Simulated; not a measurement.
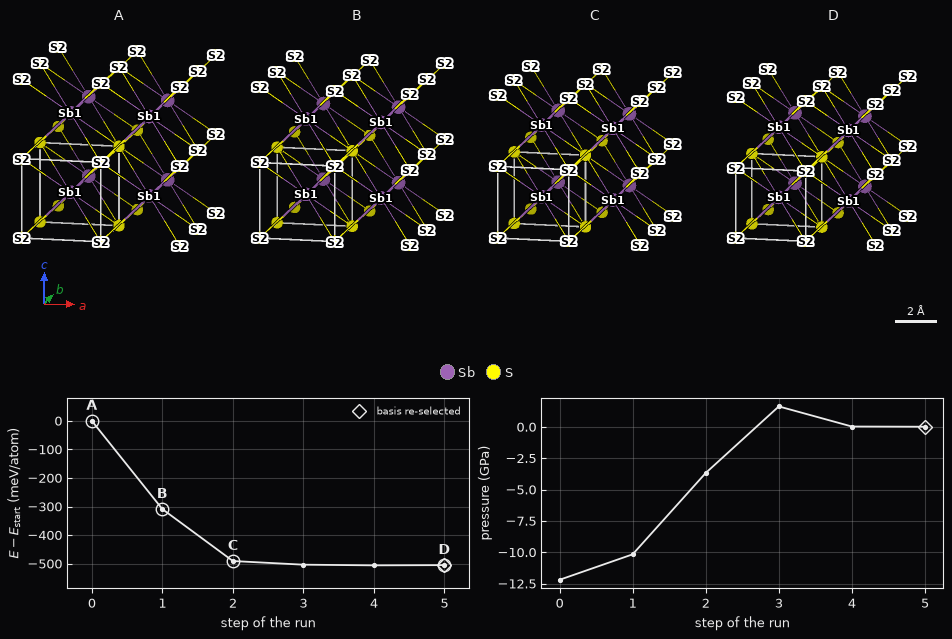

Frames of a relaxation of solid SbS (a generated structure, set up in Pm-3m) (coarse preliminary run), marked on the history of the run. The picture is a ball-and-stick view of the cell of the calculation, repeated 2 × 2 × 2 with one cell outlined, seen slightly off an axis.

Level of theory: DFT PBE, scalar-relativistic, plane waves, PAW.

Input file:
```yaml
crystal:
  lattice:
    - [3.95739321, 0.0, 0.0]
    - [0.0, 3.95739321, 0.0]
    - [0.0, 0.0, 3.95739321]
  atoms:
    - { symbol: Sb, position: [0.5, 0.5, 0.5] }
    - { symbol: S, position: [0.0, 0.0, 0.0] }
basis:
  ecutwfc: 420
kpoints:
  mp_grid: { grid: [4, 4, 4] }
hamiltonian:
  xc: pbe
scf:
  occupations: { method: gaussian, width: 0.1 }
  lower_state_search: "off"
output:
  forces: true
  stress: true
  eigenvalues: true
relax:
  adjacent_minimum: "off"
  f_tol: 0.04
  max_steps: 70
  cell: { stress_tol: 0.4 }
```

Launched with:
```bash
dft run input.yaml --threads 1 --pin off --max-ram 2560MiB --backend cpu --events-out ev --progress --plain --runs-dir out
```

**What happens along the run?**

No atom moves by more than 0.005 Å relative to the cell. Cell: a = b = c 3.957 → 3.504 Å (−11.5 %). Volume −30.6 %. Among the contacts that change: Sb1–S2 3.427 → 3.035 Å. The space group stays Pm-3m (No. 221). After 4 accepted moves (5 points after the start) the energy has fallen by 505 meV per atom. All forces vanish by symmetry, so only the cell relaxes. The pressure goes from −12.19 to 0.02 GPa. At 1 point the geometry stayed and the basis and grid were re-selected for the new cell (energy shift of 0.8 meV per atom at most each time). Energy changes below include the shifts from bases selected anew. From step 0 to 1: volume −13.9 %, energy −309 meV per atom. From step 1 to 2: volume −14.6 %, energy −182 meV per atom. From step 2 to 5: volume −5.6 %, energy −14.3 meV per atom.

```csv
step,"E − E(0), meV/atom","pressure, GPa","volume, Å³/atom",note
0,0.00,-12.19,30.988,
1,-308.93,-10.16,26.674,
2,-490.63,-3.67,22.779,
3,-503.45,1.64,21.046,
4,-505.78,0.03,21.512,
5,-504.98,0.02,21.512,"same geometry, new basis"
```

Limits of the set-up: the k-point mesh may be coarse for a cell with partly filled bands.

Cost: the PBE cell relaxation behind this (2 atoms in its input) needed 10 s on one thread of AMD EPYC (Zen 3), with a peak memory of 0.32 GiB. The host was shared with other jobs. The program was a development build.
